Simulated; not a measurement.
## Electronic structure of MgS in real space

```cif
data_structure
_symmetry_space_group_name_H-M 'P 1'
_symmetry_Int_Tables_number 1
_cell_length_a 6.5861
_cell_length_b 6.5861
_cell_length_c 4.4569
_cell_angle_alpha 90.000
_cell_angle_beta 90.000
_cell_angle_gamma 120.000
_cell_volume 167.42
loop_
_atom_site_label
_atom_site_type_symbol
_atom_site_fract_x
_atom_site_fract_y
_atom_site_fract_z
_atom_site_occupancy
Mg1 Mg 0.00000 0.00000 0.00000 1
S1 S 0.00000 0.00000 0.50000 1
```

Space group P6/mmm; a structure generated by program, which may or may not match a known phase.

Level of theory: DFT PBE, scalar-relativistic, plane waves, PAW.

Core electrons are frozen (PAW), and the valence fields are smoothed inside the atomic spheres.

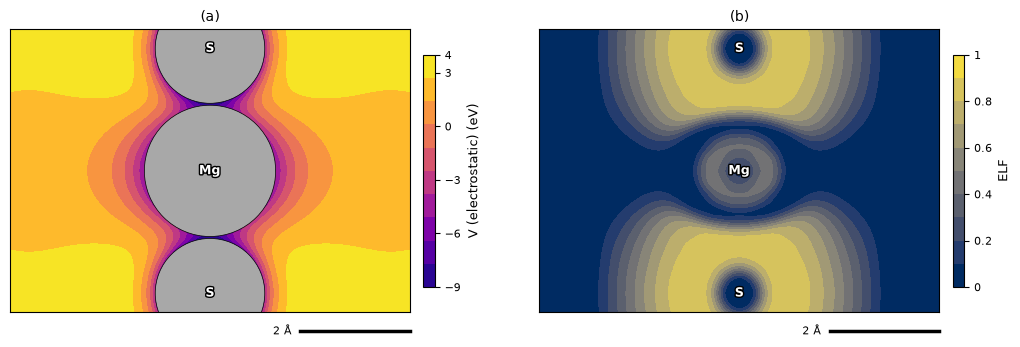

Figure 1. (a) electrostatic potential (local pseudopotential plus Hartree) felt by an electron; (b) electron localisation function on the (010) plane of the conventional cell. Grey discs cover the atomic cores in the potential map.

**Interpret the plot.**

The plane passes through Mg and S nuclei. Mg–S (2.23 Å): the ELF peaks at about 0.85 in the valence shell of S, 0.9 Å from its nucleus, and falls to about 0.10 next to Mg (a closed-shell, largely ionic contact). Outside the cores the potential energy rises away from the atoms and is highest about 1.8 Å from the nearest atoms; its zero is arbitrary.

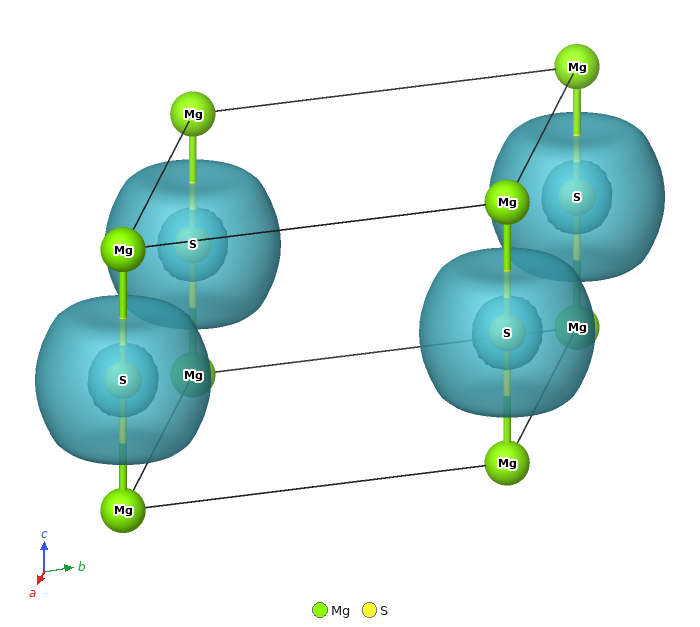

Figure 2. Isosurface of the ELF at 0.75 (cyan), seen at an oblique angle. Core shells and regions of very low density are left out. Sticks mark near contacts.

**Identify the bonds, lone pairs and shells in this picture.**

The surface consists of one region wrapped around S (its valence shell), counted in one cell of 2 atoms. Any copies at cell faces, edges or corners count once.

**How much charge does the calculation move between the atoms?**

Electrons move from Mg towards S. Bader charges: Mg +1.61 and S −1.61 e.

**Does the calculation give a band gap?**

It is gapped, with a Kohn–Sham gap of 2.5 eV at the computed k-points, an upper bound to the gap of this method.

Run time: the PBE single point behind this (2 atoms in its input) took 59 s on one thread of Intel Xeon at 2.5 GHz (Skylake/Cascade Lake), with a peak memory of 0.47 GiB. The command was `dft run input.yaml --threads 1 --pin off --max-ram 2560MiB --backend cpu --events-out ev --progress --plain --runs-dir out`. The host was shared, and the program was a development build.
